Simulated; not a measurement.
```xyz
8
Lattice="4.6046 0.0000 0.0000 -2.3023 3.9877 0.0000 0.0000 0.0000 15.0715" Properties=species:S:1:pos:R:3 pbc="T T T"
Cd    2.3023    1.3292    3.6071
Cd    2.3023    1.3292   11.3647
Cd    0.0000    2.6585    7.4892
Cd    0.0000    2.6585    0.1670
Te    2.3023    1.3292    6.4804
Te    2.3023    1.3292   14.2275
Te    0.0000    2.6585   10.3534
Se    0.0000    2.6585    2.8548
```

Space group P3m1; a structure generated by program, which may or may not match a known phase.

All numbers below come from an electronic-structure code, DFT PBE, scalar-relativistic, plane waves, PAW.

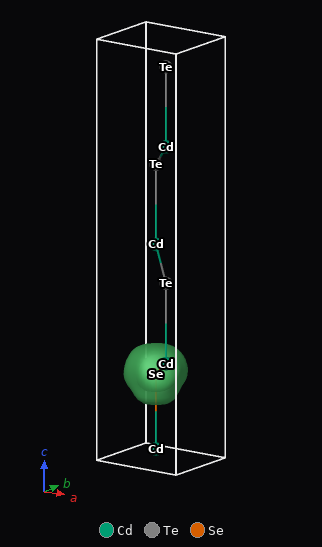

Cd$_{4}$Te$_{3}$Se. Isosurface of the ELF at 0.75 (green), seen slightly off an axis. Core shells and regions of very low density are left out. Sticks mark near contacts.

In a PAW calculation such maps are meaningful between the atoms, not at the nuclei.

Describe the localisation domains.

At this value the surface marks out one region wrapped around Se (its valence shell), counted in one cell of 8 atoms. Regions shared between cells count once. Along the contacts the grid gives the following. Cd–Se (2.69 Å): the ELF is about 0.40 at the midpoint and 0.15 at its lowest between the atoms. Cd–Te (2.84 Å): the ELF is about 0.50 at the midpoint and 0.15 at its lowest between the atoms.

Does the calculation give a band gap?

It is gapped, with a Kohn–Sham gap of 0.32 eV at the computed k-points (the band edges may lie off the mesh, which would make the gap smaller).

Time and hardware: a run of the PBE cell relaxation behind this (8 atoms in its input) took 1.9 min of wall time on 4 threads of Arm Neoverse V2, with a peak memory of 1.6 GiB. Command: `dft run input.yaml --threads 4 --pin off --max-ram 8192MiB --backend cpu --events-out ev --progress --plain --runs-dir out`. The host was shared, so the time is rough. The program was a development build.
